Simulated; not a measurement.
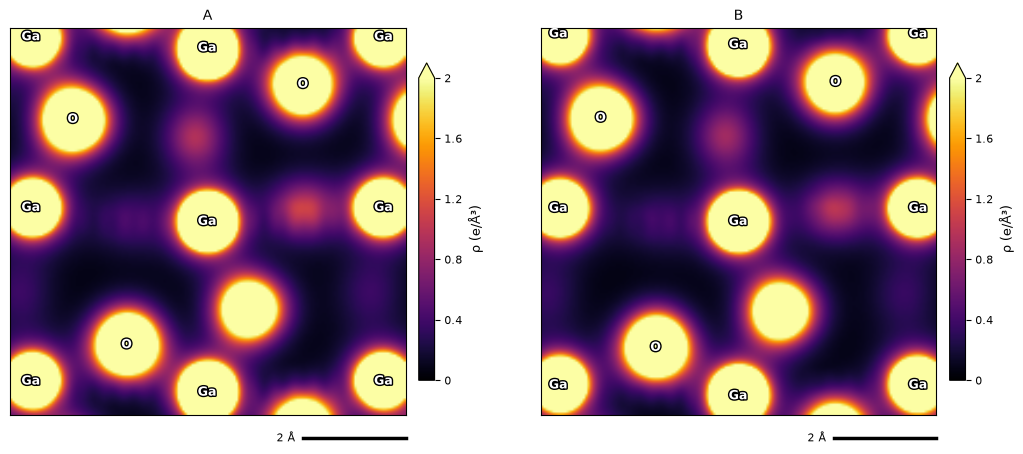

Ga2O3. The valence charge density (pseudo) of two cells that differ in size, on the (011) plane of each (indices in the axes of the calculation cell), at one length scale and on one colour scale: B has 8.3 Å³ an atom and A 7.8.

The calculation used DFT, PBE, plane-wave PAW, default files, scalar-relativistic, frozen cores.

In a PAW calculation such maps are meaningful between the atoms, not at the nuclei.

> What changes from the larger cell to the smaller?

From the larger cell to the smaller, the shortest Ga–O contact goes from 1.87 to 1.83 Å, and the density at its midpoint from 0.79 to 0.85 e/Å³; the pressure goes from 48 to 75 GPa; the Kohn–Sham gap goes from 3.9 eV to 4.6 eV.

Of two timed runs behind this (inputs of 20 atoms), the shorter took 35 s of wall time and the longer 38 s, on one thread of AMD EPYC 9R14 (Zen 4). The hosts were shared, so the times are rough. The program was a development build.
